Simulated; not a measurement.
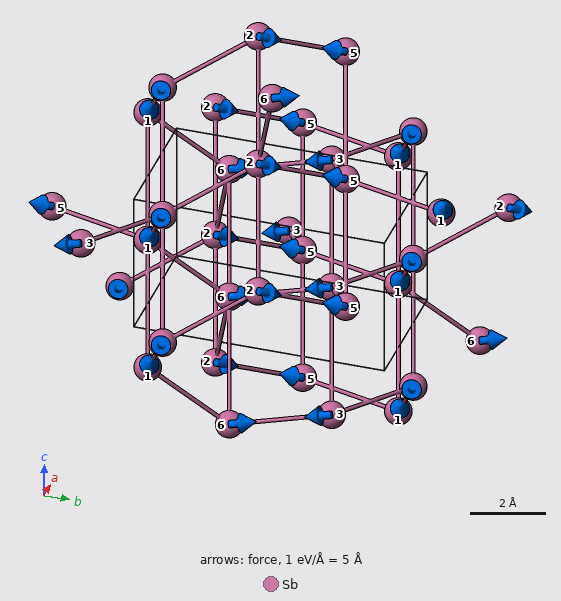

Starting geometry of solid Sb (a generated structure, set up in P6_422) with the computed forces as blue arrows. The picture is a ball-and-stick view of the cell of the calculation, seen from a free direction.

Method: DFT PBE, scalar-relativistic, plane waves, PAW.

Input file:
```yaml
crystal:
  lattice:
    - [8.4791581823, 0.0, 0.0]
    - [-4.2395790911, 7.3431663886, 0.0]
    - [0.0, 0.0, 3.4996047167]
  atoms:
    - { symbol: Sb, position: [0.3255273885, 0.0, 0.5] }
    - { symbol: Sb, position: [0.0, 0.3255273885, 0.8333333333] }
    - { symbol: Sb, position: [0.6744726115, 0.6744726115, 0.1666666667] }
    - { symbol: Sb, position: [0.6744726115, 0.0, 0.5] }
    - { symbol: Sb, position: [0.0, 0.6744726115, 0.8333333333] }
    - { symbol: Sb, position: [0.3255273885, 0.3255273885, 0.1666666667] }
basis:
  ecutwfc: 420
kpoints:
  mp_grid: { grid: [6, 6, 10] }
hamiltonian:
  xc: pbe
scf:
  occupations: { method: gaussian, width: 0.1 }
output:
  forces: true
  stress: true
  eigenvalues: true
  write_density: true
  write_potential: true
  elf: true
  volumetric_format: npy
relax:
  adjacent_minimum: "off"
  f_tol: 0.01
  max_steps: 80
  cell: { stress_tol: 0.05 }
```

Command:
```bash
dft run input.yaml --threads 1 --pin off --max-ram 2560MiB --backend cpu --events-out ev --progress --plain --runs-dir out
```

Is this structure relaxed? If not, where do the atoms go?

It isn't relaxed: the largest force vector, on Sb atoms, is 0.16 eV/Å. The atoms end up moving mostly along the starting forces (cosine between the two patterns 1.00). The largest moves relative to the cell, 0.079 Å, are those of Sb1, Sb2, Sb3, Sb4, Sb5 and Sb6. Sb4 goes along −a. The drawn cell changes as follows: a = b 8.479 → 8.754 Å (+3.2 %), c 3.500 → 3.278 Å (−6.3 %); the volume changes by −0.1 %. Near-neighbour distances that change, for instance: Sb1–Sb1 3.500 → 3.278 Å, Sb1–Sb5 2.997 → 3.126 Å, Sb1–Sb4 2.959 → 2.897 Å. The space group stays P6_422 (No. 181). After 4 accepted moves (6 points after the start) the energy has fallen by 56.6 meV per atom. Largest force component: 0.16 eV/Å at the start, 0.0015 eV/Å at the end. The pressure goes from 0.12 to −0.02 GPa. The line search rejected the trial step at point 2 of the run, counted from 0. At 1 point the geometry stayed and the basis and grid were re-selected for the new cell (energy shift of less than 0.05 meV per atom at most each time). Cost: 11 min on 1 thread of Intel(R) Xeon(R) Processor @ 2.50GHz (Skylake/Cascade Lake) (shared host), peak memory 0.66 GiB.
